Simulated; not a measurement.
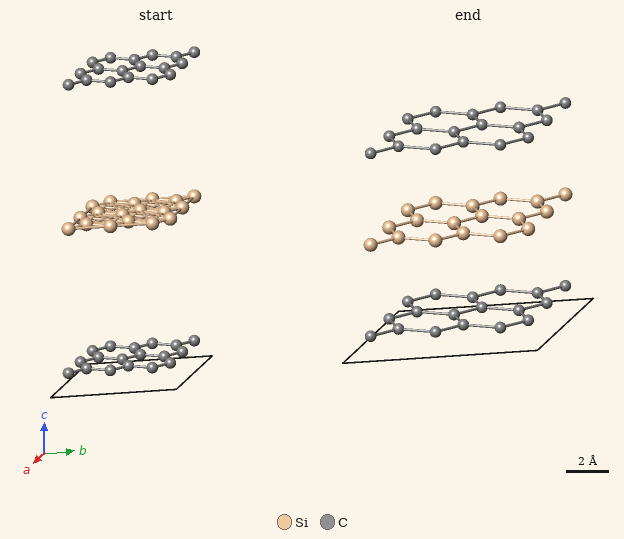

The structure of crystalline SiC2 (a generated structure, set up in P6/mmm) (coarse preliminary run) before (left) and after (right) a relaxation, at one scale.

Style: ball-and-stick. Shown: the 3 × 3 repeat of the cell, outlined in the plane, without the vacuum, slightly off an axis.

All numbers below come from an electronic-structure code, DFT PBE, scalar-relativistic, plane waves, PAW. Settings: plane-wave cutoff 420 eV; k-point mesh 12 × 12 × 1; occupations gaussian; smearing width 0.1 eV; no spin polarisation; cell and atoms relaxed; force threshold 0.04 eV/Å; at most 70 steps.

Question: What changed between the two?

Answer: The largest moves, 2.65 Å, are those of C atoms. Si stays in place. In the plane the drawn cell goes a 6.253 → 9.683 Å (+54.9 %), b 6.253 → 9.683 Å (+54.9 %). Some distances before and after: Si–Si 2.407 → 3.727 Å, C–C 2.084 → 3.228 Å, Si–Si 2.084 → 3.228 Å, C–C 1.203 → 1.864 Å. Near contacts open, among them: Si–Si (2.08 → 3.23 Å), Si–Si (2.41 → 3.73 Å). The space group stays P6/mmm (No. 191). After 19 accepted moves (21 points after the start) the energy has fallen by 15193 meV per atom. At 2 points the geometry stayed and the basis and grid were re-selected for the new cell (energy shift of 313 meV per atom at most each time).

Limits of the set-up: without a dispersion correction the spacing of layers or molecules that only dispersion holds together is unreliable.

Cost: the PBE cell relaxation behind this (6 atoms in its input) took 32 s of wall time on one thread of Intel Xeon 6975P-C (Granite Rapids), with a peak memory of 0.4 GiB. Command: `dft run input.yaml --threads 1 --pin off --max-ram 2560MiB --backend cpu --events-out ev --progress --plain --runs-dir out`. The host was shared, so the time is rough. The program was a development build.
